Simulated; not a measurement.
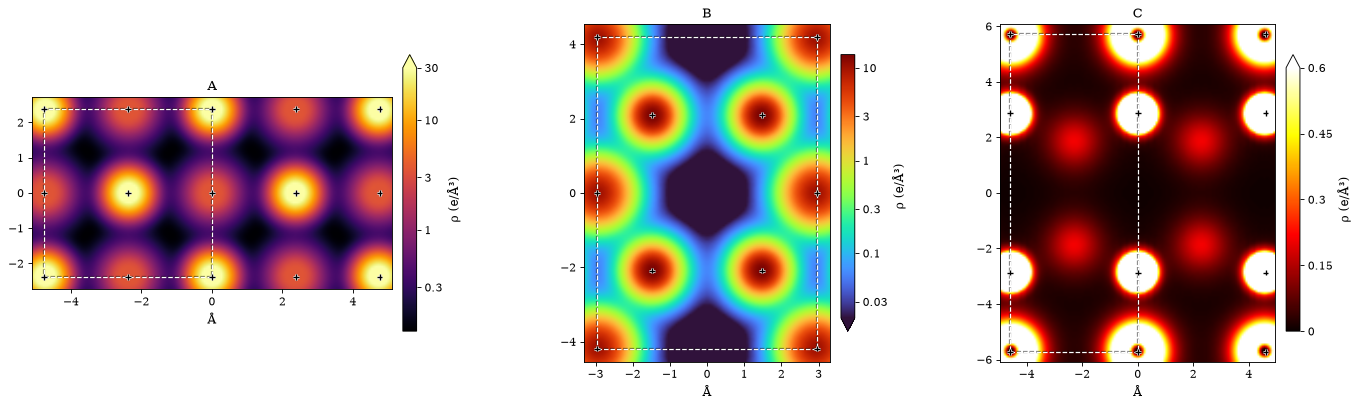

The valence charge density (pseudo) of 3 systems, each on a plane through atoms (crosses mark nuclei in the plane).

All numbers below come from DFT, HSE06, plane waves, PAW.

System 1: PbF$_{2}$, the (110) plane of the conventional cell. Space group Fm-3m; started from the fluorite prototype, which need not be the ambient phase.

```yaml
crystal:
  lattice:
    - [5.92088, 0.00000, 0.00000]
    - [0.00000, 5.92088, 0.00000]
    - [0.00000, 0.00000, 5.92088]
  atoms:
    - { symbol: Pb, position: [0.00000, 0.00000, 0.00000] }
    - { symbol: Pb, position: [0.50000, 0.50000, 0.00000] }
    - { symbol: Pb, position: [0.50000, 0.00000, 0.50000] }
    - { symbol: Pb, position: [0.00000, 0.50000, 0.50000] }
    - { symbol: F, position: [0.25000, 0.25000, 0.25000] }
    - { symbol: F, position: [0.75000, 0.75000, 0.25000] }
    - { symbol: F, position: [0.75000, 0.25000, 0.75000] }
    - { symbol: F, position: [0.25000, 0.75000, 0.75000] }
    - { symbol: F, position: [0.75000, 0.25000, 0.25000] }
    - { symbol: F, position: [0.25000, 0.75000, 0.25000] }
    - { symbol: F, position: [0.25000, 0.25000, 0.75000] }
    - { symbol: F, position: [0.75000, 0.75000, 0.75000] }
```

System 2: LuN, the (010) plane of the conventional cell. Space group Fm-3m; started from the rocksalt prototype, which need not be the ambient phase.

```xyz
8
Lattice="4.7583 0.0000 0.0000 0.0000 4.7583 0.0000 0.0000 0.0000 4.7583" Properties=species:S:1:pos:R:3 pbc="T T T"
Lu    0.0000    0.0000    0.0000
Lu    2.3792    2.3792    0.0000
Lu    2.3792    0.0000    2.3792
Lu    0.0000    2.3792    2.3792
N     2.3792    0.0000    0.0000
N     0.0000    2.3792    0.0000
N     0.0000    0.0000    2.3792
N     2.3792    2.3792    2.3792
```

System 3: Na$_{2}$S, the (100) plane of the conventional cell. Space group R-3m; started from the antifluorite prototype, which need not be the ambient phase; changed on purpose from its base cell (shear 111 strain +1.5%).

```
CELL_PARAMETERS angstrom
3.25543 0.00000 -3.25543
-3.25543 3.25543 0.00000
6.60853 6.60853 6.60853
ATOMIC_POSITIONS crystal
S 0.00000 0.00000 0.00000
S 0.66667 0.33333 0.33333
S 0.33333 0.66667 0.66667
Na 0.00000 0.00000 0.24948
Na 0.66667 0.33333 0.58281
Na 0.33333 0.66667 0.91615
Na 0.66667 0.33333 0.08385
Na 0.33333 0.66667 0.41719
Na 0.00000 0.00000 0.75052
```

> Match each panel to its system.

Panel A is system 2, LuN: the plane holds Lu and N. Lu–N (2.38 Å): ρ is about 0.39 e/Å³ halfway. Panel B is system 1, PbF$_{2}$: the plane holds Pb and F. Pb–F (2.56 Å): ρ at the midpoint is about 0.25 e/Å³. Panel C is system 3, Na$_{2}$S: the plane holds S and Na. Na–S (2.86 Å): ρ at the midpoint is about 0.16 e/Å³.

Wall time of the runs: HSE06 single point (2 runs, 3 atoms), 35 to 80 s each on 2 to 4 threads of Arm Neoverse V1; HSE06 relaxation (2 atoms), 2 min on 2 threads of Arm Neoverse N1. Launch command of the longest: `dft run input.yaml --threads 2 --pin off --max-ram 2211MiB --backend cpu --events-out ev --progress --plain --runs-dir out`. Each time covers all that its run computed. The hosts were shared with other jobs. The program was a development build.
